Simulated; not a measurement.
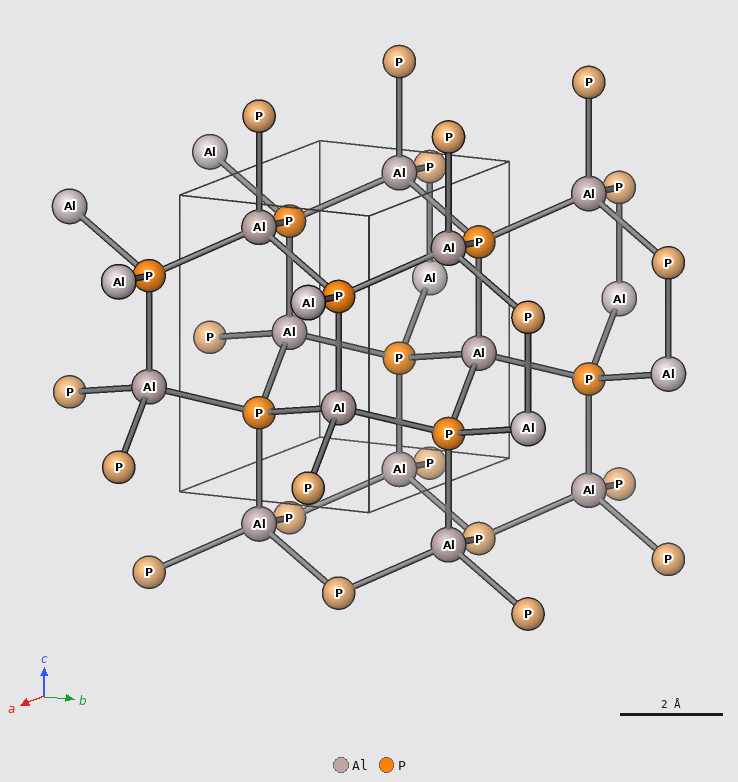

*The structure as given in the input (ball-and-stick view of the cell of the calculation, repeated 2 × 2 × 1, seen at an oblique angle; neighbours outside the cell are drawn fainter). An atom can appear more than once, as a periodic image.*

## Run report: AlP, band-structure calculation (part 1 of 2)

System: AlP (P6₃mc, 4 atoms in the cell).
Method: DFT, PBE0, plane waves, PAW, no spin polarisation.

The structure was built on a prototype by a generator. The geometry comes from this level: r2SCAN.

**The input**
```yaml
crystal:
  lattice:
    - [3.8665674715, 0.0, 0.0]
    - [-1.9332837358, 3.3485456558, 0.0]
    - [0.0, 0.0, 6.3521130979]
  atoms:
    - { symbol: Al, position: [0.3333333333, 0.6666666667, 0.0001639894] }
    - { symbol: Al, position: [0.6666666667, 0.3333333333, 0.5001639894] }
    - { symbol: P, position: [0.3333333333, 0.6666666667, 0.3748360106] }
    - { symbol: P, position: [0.6666666667, 0.3333333333, 0.8748360106] }
kpoints:
  mp_grid: { grid: [6, 6, 4] }
  band_path:
    path:
      - [0.0, 0.0, 0.0]
      - [0.5, 0.0, 0.0]
      - [0.3333333333, 0.3333333333, 0.0]
      - [0.0, 0.0, 0.5]
      - [0.5, 0.0, 0.5]
      - [0.3333333333, 0.3333333333, 0.5]
      - [0.0, 0.5, 0.0]
    npoints: 1
hamiltonian:
  xc: pbe0
scf:
  occupations: { method: fixed }
  n_extra_bands: 5
output:
  forces: true
  stress: true
  eigenvalues: true
  write_density: true
  write_potential: true
  elf: true
  volumetric_format: npy
```

Run on 2 threads of Arm Neoverse V1, 24 GiB of memory available, shared host.

Run as:
```bash
dft run input.yaml --threads 2 --pin off --max-ram 2211MiB --backend cpu --events-out ev --progress --plain --runs-dir out
```

**What the program printed**
```
Warning: output.stress: scf.convergence.dr2_threshold = 1e-7 eV (the SCF's general default) is looser than the 4e-10 eV advised for a printed stress (1e-10 eV for each atom of the cell: 4). What an SCF threshold leaves in a stress goes as its square root, and in the free energy as the threshold itself, and one threshold admits the most on a small cell: of the crystals measured, under no hybrid functional and no lock of the moments, on runs that ended without the residual-converged pass, on stresses that held no estimate of that error, the worst erred by over 100 MPa in a component at 1e-7 eV an atom and by under 5 at 1e-10. Set scf.convergence.dr2_threshold to 4e-10 eV or tighter. The threshold is an SCF's pass mark: one that does not reach it within its budget of iterations ends unconverged, or closes short of it on a stop that the run arms, and scf.convergence.dr2_threshold's page says what that costs each kind of run
Warning: output.stress: scf.exx.energy_threshold = 1e-6 eV is looser than the 4e-8 eV advised for a stress under a hybrid functional (1e-8 eV for each atom of the cell: 4). Every SCF of the exchange loop can meet its threshold on dr2 while the loop round them stops early: no threshold on dr2 bounds what that leaves in the stress. Set scf.exx.energy_threshold to 4e-8 eV or tighter. The threshold is the loop's pass mark: a loop that does not reach it within its budget of cycles ends unconverged, and scf.exx.energy_threshold's page has the law
scf.n_extra_bands = 5 over 8 filled bands (N_el = 16.0): the run solves 13 bands
Engine: dft, aarch64-unknown-linux-gnu
Pseudopotentials: kind: paw
Pseudopotential: Al, paw, valence charge 3, recommended cutoff 420 eV (normal), Al.paw
Pseudopotential: P, paw, valence charge 5, recommended cutoff 420 eV (normal), P.paw
Functional definition: PBE0
  parameter a = 0.25
  parameter kappa = 0.804
  parameter beta = 0.06672455060314922
  exchange = (1 - a)*pbe_x(kappa = kappa, mu = beta*pi^2/3) + a*exact_x
  correlation = pbe_c(beta = beta)
davidson cushion auto → on  (no smearing: the cushion is to keep the highest requested band from converging to the state above it; pin scf.eigensolver.cushion to override)
Crystal: 4 atoms, lattice volume = 82.243 Å³
Basis set: ecut = 420 eV, 1641 PW (Γ), exchange–correlation on 54×54×90 points (8 copies of the dense FFT grid, shifted against one another)
Bands: 13, of which v1, the nominal top of the filled ones, is band 8 counted from 1 (7 counted from 0)
Symmetry: 12 space group operations
Space group: P63mc (ITA 186), of the structure as read, at distance tolerance 4.3e-5 Å
k-points: 21 of 144 (time reversal used)
Non-local potential: Al, projectors of the file, l = 0: 2, l = 1: 2, l = 2: 1
Non-local potential: P, projectors of the file, l = 0: 2, l = 1: 2, l = 2: 2
PAW form: soft (Blöchl's): semilocal exchange-correlation on the pseudo side does not see the compensation charge
PAW frozen core: Al, regenerated for the run's functional, and the local potential with it (the file was generated under x = pbe(κ = 0.804, μ = 0.2195149727645171), c = pbe(β = 0.06672455060314922))
PAW frozen core: P, regenerated for the run's functional, and the local potential with it (the file was generated under x = pbe(κ = 0.804, μ = 0.2195149727645171), c = pbe(β = 0.06672455060314922))
PAW one-centre angular grid: Al, 110 points (default); XC on 64 Gauss nodes
PAW one-centre angular grid: P, 110 points (default); XC on 64 Gauss nodes
Initial density: superposition of atomic densities (neutral atoms: chi_scale 0, normalization atom), corrected by the library's trained network
Initial wavefunctions: pseudopotential atomic-orbital guess
Functional: x = pbe(κ = 0.804, μ = 0.2195149727645171), c = pbe(β = 0.06672455060314922), warm-up for x = 0.75 pbe(κ = 0.804, μ = 0.2195149727645171) + 0.25 exact, c = pbe(β = 0.06672455060314922)
SCF iter   1: F=—  HF=-2588.847312 eV  |F-HF|=—  |Δ(HF+E_count)|=         —  Δρ=1.18e-3  dr2=1.82e-3  ethr=1.77e-3  ⟨swp⟩=8.1  Hψ=1637  notcnv=0
preconditioner: auto → none  [insulator: Δε(μ)=1.932 eV  Ē_g=8.801 eV  n_scr=10 (ndim 8)  ℏωp=16.4 eV  f_vac=0.000]
iter 2 solved again at ethr=3.25e-7 eV; its pass at ethr=1.14e-5 eV (dr2=5.20e-5 eV) is discarded
SCF iter   2: F=-2588.847718 eV  HF=-2588.847605 eV  |F-HF|=1.13e-4  |Δ(HF+E_count)|=   2.93e-4  Δρ=3.17e-4  dr2=5.26e-5  ethr=3.25e-7  ⟨swp⟩=3.8  Hψ=1746  notcnv=0  defer=1
SCF 1 stopped early in 2 iterations: F = -2588.847718 eV  dr2 = 5.26e-5
  greatest PAW one-centre occupation: 0.779 electrons in one spin orbital (limit 2), on the P atom at site 3 (counted from 0), in its partial waves of l = 0
Initial density: handed on by an earlier stage of this run
Initial wavefunctions: those handed on with the density
Functional: x = 0.75 pbe(κ = 0.804, μ = 0.2195149727645171) + 0.25 exact, c = pbe(β = 0.06672455060314922)
Frozen-core exchange: fock
SCF iter   1: F=—  HF=-2591.559320 eV  |F-HF|=—  |Δ(HF+E_count)|=         —  Δρ=2.42e-3  dr2=4.38e-3  ethr=3.29e-6  ⟨swp⟩=7.4  Hψ=1583  notcnv=0
preconditioner: auto → none  [insulator: Δε(μ)=3.315 eV  Ē_g=10.909 eV  n_scr=10 (ndim 8)  ℏωp=16.4 eV  f_vac=0.000]
SCF iter   2: F=—  HF=-2591.557376 eV  |F-HF|=—  |Δ(HF+E_count)|=   1.94e-3  Δρ=1.13e-3  dr2=1.76e-3  ethr=3.29e-6  ⟨swp⟩=4.0  Hψ=944  notcnv=0
SCF iter   3: F=—  HF=-2591.564672 eV  |F-HF|=—  |Δ(HF+E_count)|=   7.30e-3  Δρ=5.54e-4  dr2=3.11e-4  ethr=3.29e-6  ⟨swp⟩=4.0  Hψ=944  notcnv=0
SCF iter   4: F=—  HF=-2591.564578 eV  |F-HF|=—  |Δ(HF+E_count)|=   9.41e-5  Δρ=6.86e-5  dr2=3.74e-5  ethr=1.66e-6  ⟨swp⟩=2.4  Hψ=640  notcnv=0
SCF iter   5: F=—  HF=-2591.564813 eV  |F-HF|=—  |Δ(HF+E_count)|=   2.36e-4  Δρ=1.10e-4  dr2=1.16e-5  ethr=2.03e-8  ⟨swp⟩=4.5  Hψ=1186  notcnv=0
SCF iter   6: F=-2591.564810 eV  HF=-2591.564810 eV  |F-HF|=3.50e-7  |Δ(HF+E_count)|=   3.33e-6  Δρ=1.00e-5  dr2=1.30e-6  ethr=2.03e-8  ⟨swp⟩=3.1  Hψ=879  notcnv=0
SCF 2 stopped early in 6 iterations: F = -2591.564810 eV  dr2 = 1.30e-6
  Residual-converged pass: ⟨swp⟩=3.5  Hψ=708  notcnv=0  max |occ|·‖R‖ = 6.6e-6 eV (tolerance 6.7e-6 eV)  dr2=1.30e-6  dr2_onsite=6.30e-9  max |Δocc| = 0.0e0
  greatest PAW one-centre occupation: 0.774 electrons in one spin orbital (limit 2), on the P atom at site 3 (counted from 0), in its partial waves of l = 0
hybrid outer 1: dexx = +9.172e-3 eV, tail = 6.67e-6 eV
Frozen-core exchange: fock
SCF iter   1: F=—  HF=-2591.564862 eV  |F-HF|=—  |Δ(HF+E_count)|=         —  Δρ=2.03e-5  dr2=4.87e-7  ethr=2.09e-7  ⟨swp⟩=3.1  Hψ=678  notcnv=0
preconditioner: auto → none  [insulator: Δε(μ)=3.353 eV  Ē_g=10.921 eV  n_scr=10 (ndim 8)  ℏωp=16.4 eV  f_vac=0.000]
SCF iter   2: F=—  HF=-2591.564862 eV  |F-HF|=—  |Δ(HF+E_count)|=   4.79e-8  Δρ=4.29e-6  dr2=7.69e-8  ethr=2.24e-9  ⟨swp⟩=4.3  Hψ=935  notcnv=0
SCF iter   3: F=—  HF=-2591.564863 eV  |F-HF|=—  |Δ(HF+E_count)|=   4.35e-7  Δρ=4.00e-6  dr2=1.85e-8  ethr=4.64e-11  ⟨swp⟩=5.1  Hψ=1185  notcnv=0  defer=6
SCF iter   4: F=—  HF=-2591.564863 eV  |F-HF|=—  |Δ(HF+E_count)|=   6.00e-9  Δρ=2.75e-7  dr2=3.45e-9  ethr=4.64e-11  ⟨swp⟩=3.3  Hψ=873  notcnv=0
SCF iter   5: F=-2591.564863 eV  HF=-2591.564863 eV  |F-HF|=5.55e-10  |Δ(HF+E_count)|=   2.07e-8  Δρ=1.08e-6  dr2=1.31e-9  ethr=1.00e-12  ⟨swp⟩=6.7  Hψ=1302  notcnv=0
SCF 3 converged in 5 iterations: F = -2591.564863 eV  dr2 = 1.31e-9
  Residual-converged pass: ⟨swp⟩=2.2  Hψ=533  notcnv=0  max |occ|·‖R‖ = 6.2e-7 eV (tolerance 6.3e-7 eV)  dr2=1.32e-9  dr2_onsite=4.26e-12  max |Δocc| = 0.0e0
```

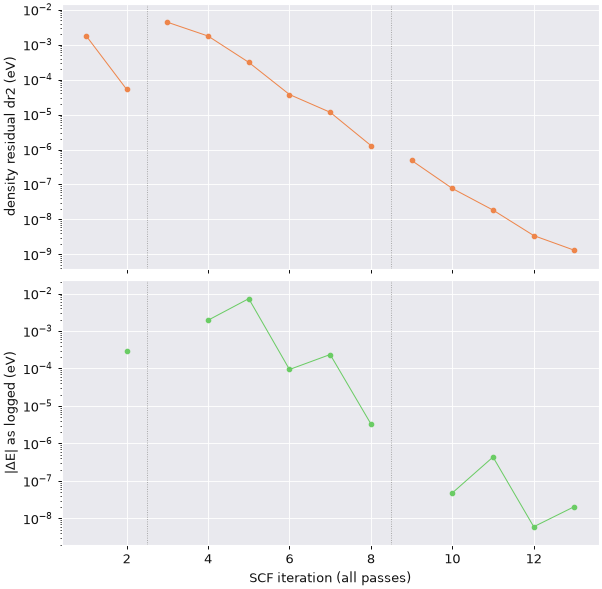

*Convergence of the self-consistent field: density residual dr2 and size of the energy change against the SCF iteration. The run starts with a semilocal functional; after that each stretch between dotted lines is one SCF of the hybrid functional between two exact rebuilds of the exchange operator by the outer loop. Early passes are stopped at a loose threshold.*

The passes take 2, 6 and 5 iterations.

```
hybrid outer 2: dexx = +6.160e-7 eV, tail = 4.13e-9 eV, Δε = 1.24e-3 eV (about 3.11e-5 eV left of the loop's levels), ΔF = 9.03e-5 eV/Å (tail 1.06e-4)
NSCF: frozen V_eff on 7 k-points
hybrid SCF converged: 2 outer / 11 inner (+2 warm-up), last move |dexx| = 6.16e-7 eV, tail = 4.13e-9 eV
Stability not checked: this state was not tested for a lower state beside it, because the functional holds exact exchange (a hybrid, or Hartree-Fock), whose exchange loop this test does not read (fock_operator; see scf.lower_state_search)
Free energy (F): -2591.564863 eV
Frozen-core exchange: fock
Harris-Foulkes:  -2591.564863 eV  (|F-HF|=5.55e-10)
Internal energy: -2591.564863 eV  (E = F + TS)
E sigma→0 (E₀):  -2591.564863 eV
Fermi energy:    4.238769 eV
--- Per-component energies (eV) ---
  E_band       = -12.728375
  E_kinetic    = 187.512232
  E_local      = -166.122973  (includes V_loc(G=0)·N_el)
  E_nonlocal   = 87.492180
  E_hartree    = 51.185268
  E_xc         = -157.584225
  E_vxc        = -140.625368  (∫ρ·V_xc dr)
  E_exx        = -30.190011  (= α·E_x^exact, valence–valence)
  E_paw        = -2091.316153  (= ΣΔE_a)
  E_vpaw       = -22.974609  (= ΣTr[D̂ρ^β])
  E_aug_tail   = 0.000002  (compensation charges beyond the density's cutoff)
  E_ewald      = -472.310430
  E_core_change = -0.230752  (= ΣΔE_core)
  E_smearing   = -0.000000  (= −TS)
  E_closure    = 0.000000  (closes the sum)
  Σ components = -2591.564863   (vs F -2591.564863, Δ=0.00e0)
--- Forces (eV/Å), atoms counted from 1 ---
  atom   1  Al     0.00000000     0.00000000    -0.00825652
  atom   2  Al    -0.00000000    -0.00000000    -0.00825652
  atom   3  P      0.00000000     0.00000000     0.00824887
  atom   4  P     -0.00000000    -0.00000000     0.00824887
  max |Σ_I F_I| component: 1.53e-5 eV/Å
--- Stress (GPa, compression-positive) ---
       -0.202234      -0.000000       0.000000
       -0.000000      -0.202234       0.000000
        0.000000       0.000000      -0.357155
  P = ⅓ Tr σ = -0.2539 GPa (-2.539 kbar)
--- Band table (eV; the first three rows and the last of 21) ---
  k-point 0: bands = ["-8.6630", "-6.8259", "-2.0172", "3.2068", "3.2068", "4.1084", "4.2388", "4.2388", "8.1490", "9.0724", "10.0960", "10.0960", "10.6183"]
  k-point 1: bands = ["-8.4742", "-7.2294", "-1.2260", "2.7864", "3.3344", "3.3344", "4.0582", "4.0582", "8.3796", "9.7671", "10.2106", "10.2106", "10.7262"]
  k-point 2: bands = ["-7.9429", "-7.9429", "0.6073", "0.6073", "3.6706", "3.6706", "3.6706", "3.6706", "9.0277", "9.0277", "10.6422", "10.6422", "10.6422"]
  k-point 20: bands = ["-6.2397", "-6.2397", "-1.6018", "-1.6018", "0.4294", "0.4294", "2.8686", "2.8686", "8.8511", "8.8511", "10.5210", "10.5210", "13.1795"]
```

The PBE0 single point behind this (4 atoms in its input) needed 91 s of wall time on 2 threads of Arm Neoverse V1. The machine was shared, so the time is rough. The program was a development build.
